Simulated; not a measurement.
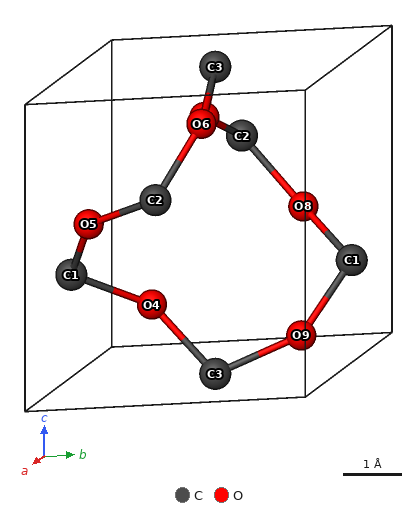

A crystal of CO2 (built on the quartz_152 type) (coarse preliminary run), before the relaxation. The picture is a ball-and-stick view of the cell of the calculation, seen slightly off an axis.

Case: quartz type (P3_121, No. 152).

Theory: DFT PBE, scalar-relativistic, plane waves, PAW.

The input:
```yaml
crystal:
  lattice:
    - [5.0310955529, 0.0, 0.0]
    - [-2.5155477764, 4.3570565576, 0.0]
    - [0.0, 0.0, 5.5349233044]
  atoms:
    - { symbol: C, position: [0.465, 0.0, 0.3333333333] }
    - { symbol: C, position: [0.0, 0.465, 0.6666666667] }
    - { symbol: C, position: [0.535, 0.535, 0.0] }
    - { symbol: O, position: [0.415, 0.272, 0.213] }
    - { symbol: O, position: [0.728, 0.143, 0.5463333333] }
    - { symbol: O, position: [0.857, 0.585, 0.8796666667] }
    - { symbol: O, position: [0.272, 0.415, 0.787] }
    - { symbol: O, position: [0.143, 0.728, 0.4536666667] }
    - { symbol: O, position: [0.585, 0.857, 0.1203333333] }
basis:
  ecutwfc: 420
kpoints:
  mp_grid: { grid: [6, 6, 4] }
hamiltonian:
  xc: pbe
scf:
  occupations: { method: gaussian, width: 0.1 }
  lower_state_search: "off"
output:
  forces: true
  stress: true
  eigenvalues: true
relax:
  adjacent_minimum: "off"
  f_tol: 0.04
  max_steps: 70
  cell: { stress_tol: 0.4 }
```

Command:
```bash
dft run input.yaml --threads 1 --pin off --max-ram 2560MiB --backend cpu --events-out ev --progress --plain --runs-dir out
```

Question: Predict the outcome.

Answer: The largest moves relative to the cell, 0.16 Å, are those of O4, O5, O6, O7, O8 and O9. O9 goes along [2 3 −2]. C stays in place. The drawn cell changes as follows: a = b 5.031 → 4.070 Å (−19.1 %), c 5.535 → 4.618 Å (−16.6 %); the volume changes by −45.4 %. Near-neighbour distances that change, for instance: C1–O4 1.650 → 1.402 Å, C1–O5 1.645 → 1.405 Å. Among the angles between lasting bonds that change: C1–O4–C3 144.0° → 131.9°, O4–C1–O8 110.9° → 103.0°, O4–C1–O5 110.4° → 114.0°. The space group stays P3_121 (No. 152). Over 7 accepted moves (9 points after the start) the energy falls by 1240 meV per atom. Largest force component: 1.1 eV/Å at the start, 0.0062 eV/Å at the end. The pressure goes from −38.69 to −0.03 GPa. At 2 points the geometry stayed and the basis and grid were re-selected for the new cell (energy shift of 5.4 meV per atom at most each time). Cost: 70 s on 1 thread of Intel(R) Xeon(R) Platinum 8488C (Sapphire Rapids), with other jobs on the host, peak memory 0.41 GiB.

Step by step:

| step | E − E(0), meV/atom | largest force component, eV/Å | pressure, GPa | volume, Å³/atom | note |
| --- | --- | --- | --- | --- | --- |
| 0 | 0.00 | 1.1342 | -38.69 | 13.481 |  |
| 1 | -476.53 | 0.7567 | -40.45 | 11.657 |  |
| 2 | -897.50 | 0.2866 | -34.47 | 9.972 |  |
| 3 | -1142.48 | 0.7275 | -25.66 | 8.469 |  |
| 4 | -1223.18 | 0.9985 | 14.74 | 7.219 |  |
| 5 | -1245.19 | 0.1486 | 0.32 | 7.355 |  |
| 6 | -1245.52 | 0.0333 | 0.06 | 7.409 |  |
| 7 | -1240.11 | 0.0337 | -1.20 | 7.409 | same geometry, new basis |
| 8 | -1240.68 | 0.0059 | 0.05 | 7.361 |  |
| 9 | -1240.32 | 0.0062 | -0.03 | 7.361 | same geometry, new basis |

The structure at the end:

```
CELL_PARAMETERS angstrom
4.07019 0.00000 0.00000
-2.03509 3.52488 0.00000
0.00000 0.00000 4.61777
ATOMIC_POSITIONS crystal
C 0.46529 0.00000 0.33333
C 0.00000 0.46529 0.66667
C 0.53471 0.53471 0.00000
O 0.39305 0.28428 0.23629
O 0.71572 0.10877 0.56962
O 0.89123 0.60695 0.90295
O 0.28428 0.39305 0.76371
O 0.10877 0.71572 0.43038
O 0.60695 0.89123 0.09705
```

The end point in the same view:

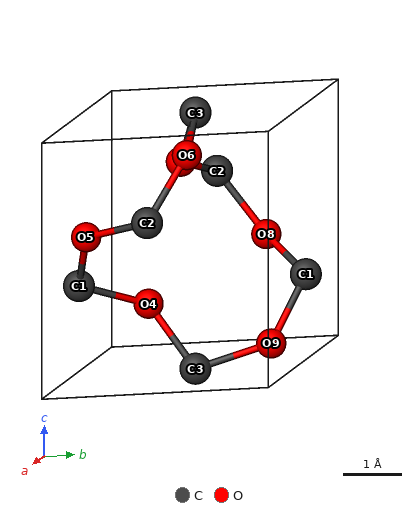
